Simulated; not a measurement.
System: K₂S, space group Fm-3m (No. 225) (cell built by us, not taken from a database).

Input of the run:
```
crystal:
  lattice:
    - [0.0, 3.6451, 3.6451]
    - [3.6451, 0.0, 3.6451]
    - [3.6451, 3.6451, 0.0]
  atoms:
    - { symbol: S, position: [0.0, 0.0, 0.0] }
    - { symbol: K, position: [0.25, 0.25, 0.25] }
    - { symbol: K, position: [0.75, 0.75, 0.75] }
basis:
  ecutwfc: 420
kpoints:
  mp_grid: { grid: [6, 6, 6] }
hamiltonian:
  xc: lda
scf:
  occupations: { method: fixed }
output:
  eigenvalues: true
phonons:
  method: dfpt
  dielectric: true
  rigid_motions: translations
  eigenvectors: true
```

Command:
```bash
dft run input.yaml --threads 1 --pin off --max-ram 1228MiB --backend cpu --events-out ev --progress --plain --runs-dir out
```

How it was computed, with an electronic-structure code: infrared-active and silent optical phonons at the zone centre of an insulator with atoms at rest in the given cell, intensity summed over the level, zero macroscopic field, imaginary frequencies are negative; PAW. Level: LDA, no spin polarisation.

- wave cutoff: 420 eV
- k mesh: 6×6×6
- occupations: fixed
- pressure: −0.9 GPa

What does the calculation give for the infrared spectrum of the zone-centre phonons?

The strongest infrared line is at 167.0 cm⁻¹, the only infrared-active level.

```json
{"frequency (cm⁻¹)": "126.5", "degeneracy": "3", "infrared ((D/Å)²/amu)": "0"}
{"frequency (cm⁻¹)": "167.0", "degeneracy": "3", "infrared ((D/Å)²/amu)": "11.1"}
```

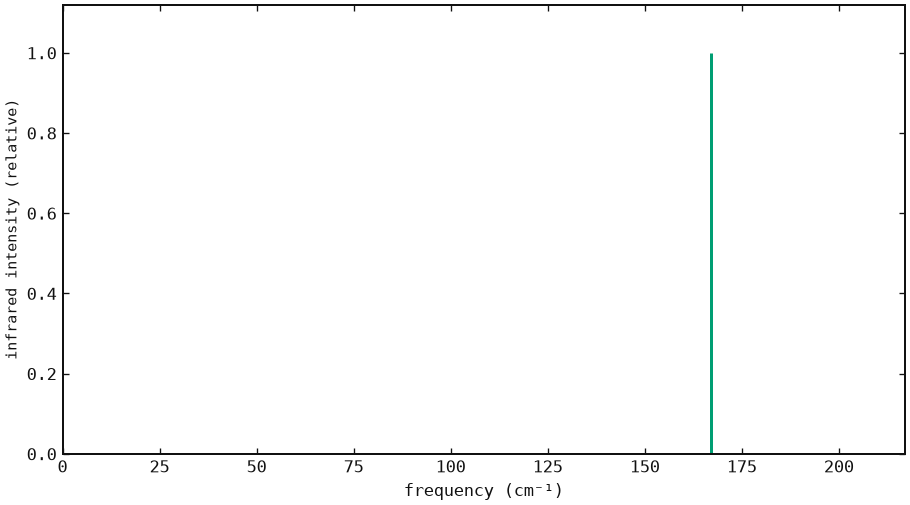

The spectrum is scaled to its strongest line. These are zero-field (TO) frequencies; inactive modes don't show.

The LDA phonon run behind this needed 2 min on one thread (processor not recorded). The program was a development build.
